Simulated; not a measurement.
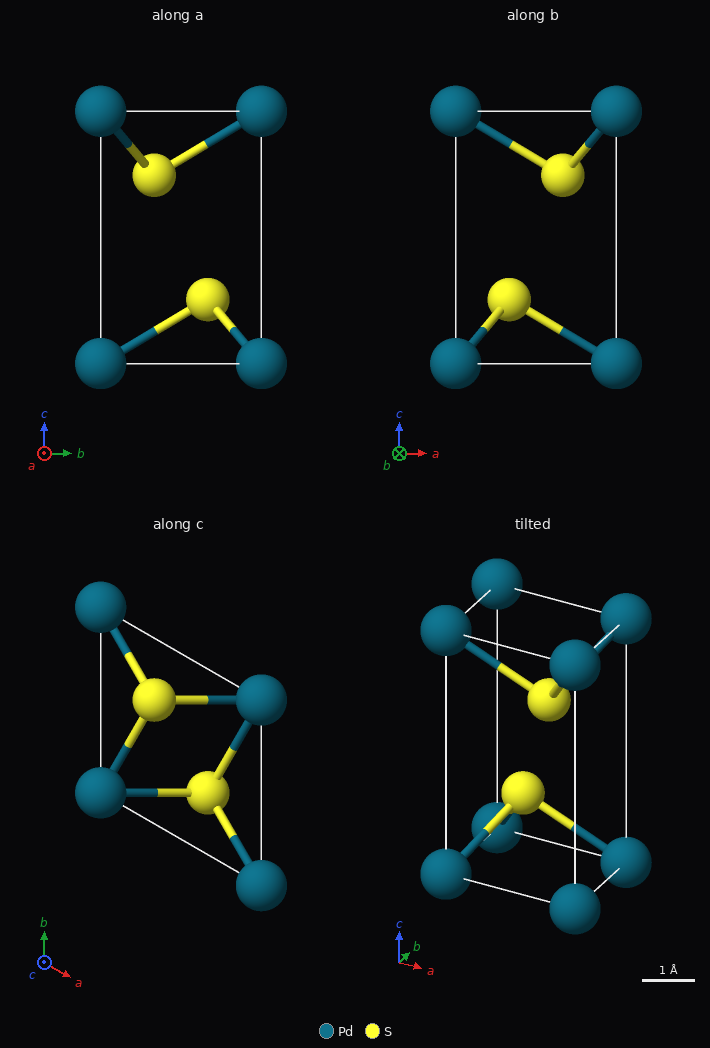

Drawn in the ball-and-stick manner and seen along the a axis, along the b axis, along the c axis and slightly off an axis. The wireframe shows the conventional unit cell.

Lattice parameters: a = 3.5743 Å, b = 3.5743 Å, c = 4.8585 Å, α = 90.000°, β = 90.000°, γ = 120.000°.

Convert the drawing into a CIF in P1 with every atom of the cell, with free fractional coordinates to two decimals.

Answer.
```cif
data_structure
_symmetry_space_group_name_H-M 'P 1'
_symmetry_Int_Tables_number 1
_cell_length_a 3.5743
_cell_length_b 3.5743
_cell_length_c 4.8585
_cell_angle_alpha 90.000
_cell_angle_beta 90.000
_cell_angle_gamma 120.000
_cell_volume 53.76
loop_
_atom_site_label
_atom_site_type_symbol
_atom_site_fract_x
_atom_site_fract_y
_atom_site_fract_z
_atom_site_occupancy
Pd1 Pd 0.00 0.00 0.00 1
S1 S 0.3333 0.6667 0.25 1
S2 S 0.6667 0.3333 0.75 1
```

The initial geometry was a generated cell, made by putting these elements into a known structure type (the compound may or may not exist in this form). The atoms were relaxed in a fixed cell with the program, DFT, PAW plane waves, PBE.

Timing: the run behind this (3 atoms in its input) took 22 s (wall time) on 2 threads (processor not recorded). Launch command: `dft run input.yaml --threads 2 --pin off --max-ram 2560MiB --backend cpu --events-out ev --progress --plain --runs-dir out`. The program was a development build.
